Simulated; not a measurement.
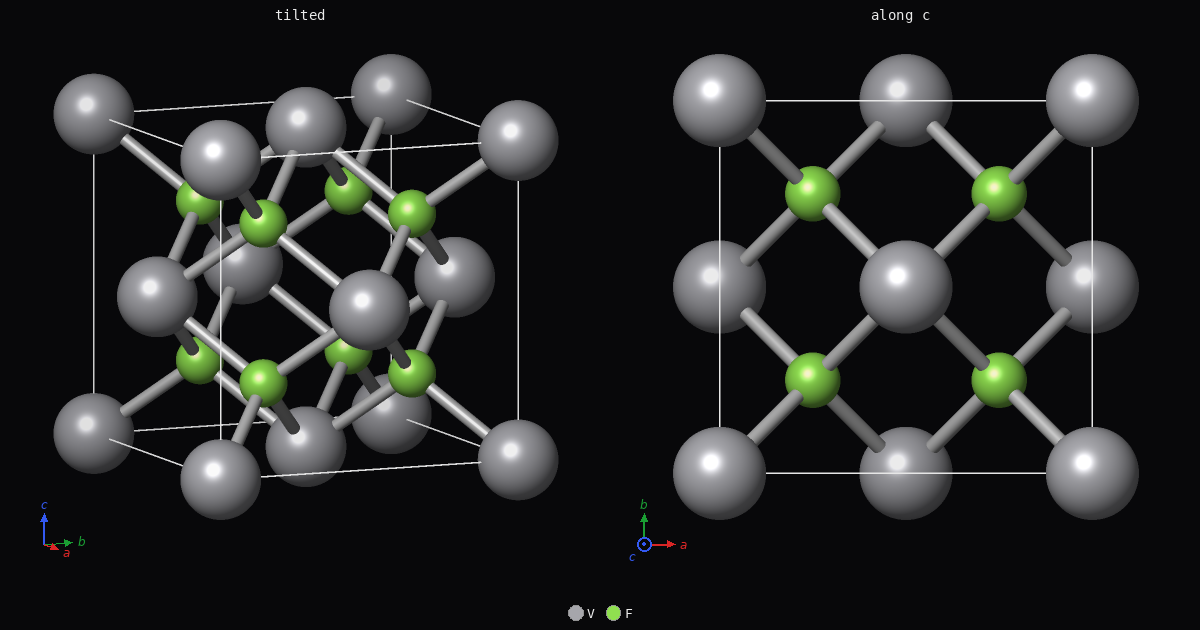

An orthographic ball-and-stick view of the structure, slightly off an axis and along the c axis. Atoms at the boundary of the conventional unit cell (the box) are drawn once for each face, edge or corner they touch. Cell: a = 4.94 Å, b = 4.94 Å, c = 4.94 Å, α = 90.00°, β = 90.00°, γ = 90.00°.

The structure is a generated cell, made by putting these elements into a known structure type (the compound may or may not exist in this form); no relaxation was done. It was run through an electronic-structure code as a DFT input.

### What structure is drawn here?

The compound is VF₂. The symmetry is that of Fm-3m (No. 225), on a face-centred cubic lattice. It belongs to the family called fluorite (CaF₂ type). Content of the cell: 4 V, 8 F (Z = 4). Each V has eight F in a cubic arrangement at about 2.1 Å. F is linked to four V in a tetrahedral arrangement at about 2.1 Å. The bonds build a three-dimensional framework.

Computational set-up: DFT, PAW plane waves, PBE+U, an energy cutoff of 420 eV, k-points about 0.37 Å⁻¹ apart, Gaussian smearing of 0.11 eV, U_eff = 2.05 eV on V d, around-mean-field double counting, collinear spins.

### Which atoms carry magnetic moments in this run, and how do they order?

The state reached is antiferromagnetic. Sizes: V 0.8 μB; net moment 0.0 μB in the run's cell of 6 atoms.

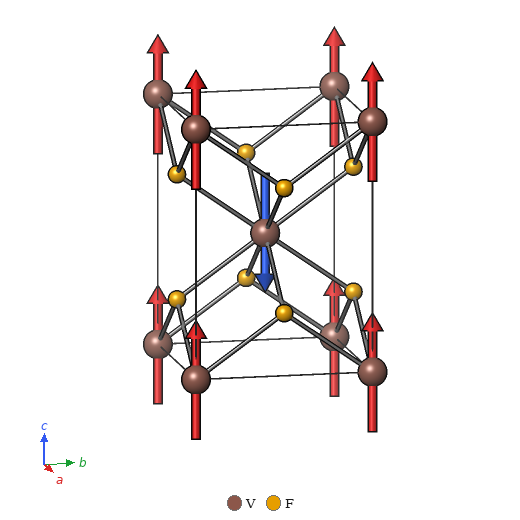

Site moments above 0.25 μB as arrows, small induced ones on non-metal atoms left out (red along the largest or up, blue against, purple across). The run's cell of 6 atoms is drawn in a reduced setting, so axes and origin can differ from the first picture.

### What is the electronic character?

A semiconductor at this level, with a gap of 2.13 eV on the k-mesh.

### Give the Bader charge of each element.

V +1.59 e; F -0.79 e.

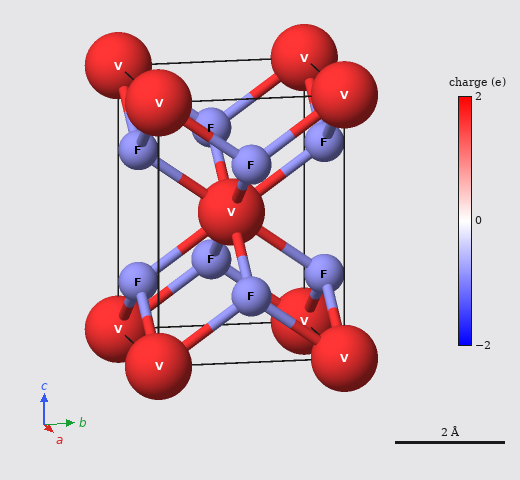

The atoms coloured by those charges. The run's cell of 6 atoms is drawn in a reduced setting, so axes and origin can differ from the first picture.

### Is this the optimised geometry for these settings?

No. The largest force is 0.05 eV/Å, on F. The pressure is 17.3 GPa, so the cell would expand.

Timing: the run behind this (6 atoms in its input) took 2.3 min of wall time on one thread (processor not recorded). The program was a development build.
